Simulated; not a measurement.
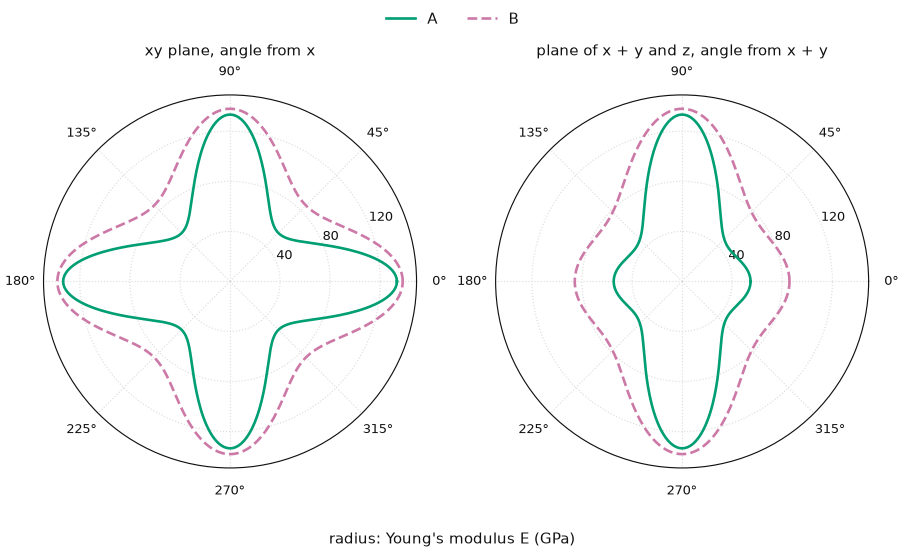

The figure compares two calculations of the directional Young's modulus. The first is for CaF₂, space group Fm-3m (No. 225) (cell built by us, not taken from a database).

Cell as given: a = 3.897 Å, b = 3.897 Å, c = 3.897 Å, α = 60.00°, β = 60.00°, γ = 60.00°; 3 atoms.

Calculation: elastic stress-strain coefficients at zero temperature from small strains of the given cell, Voigt order xx yy zz yz xz xy, Cartesian axes of the cell vectors; plane waves with PAW datasets, Γ-centred k mesh. Level: PBE, no spin polarisation.

- wave cutoff: 420 eV
- k mesh: 8×8×8
- occupations: fixed
- ions: relaxed
- strain amplitude: 0.002

In the second, Ca is replaced by Cd on all its sites, which gives CdF₂ in the same structure (cell of 13.72 Å³/atom against 13.95).

Question: Which of A and B is the second calculation, and what did the change do?

Answer: A. The bulk modulus rises from 77.6 to 93.6 GPa (+21 %), the shear modulus falls from 37.9 to 26.5 GPa (−30 %), the least Young's modulus over all directions falls from 76.2 to 45.7 GPa (−40 %) and the largest falls from 137.9 to 133.3 GPa (−3.3 %).

Of two timed runs behind this (PBE elastic-constant; inputs of 3 atoms), the shorter took 28 s of wall time and the longer 31 s, on one thread of Intel Xeon Platinum 8259CL (Skylake/Cascade Lake) or Intel Xeon Platinum 8375C (Ice Lake). The hosts were shared, and the program was a development build.
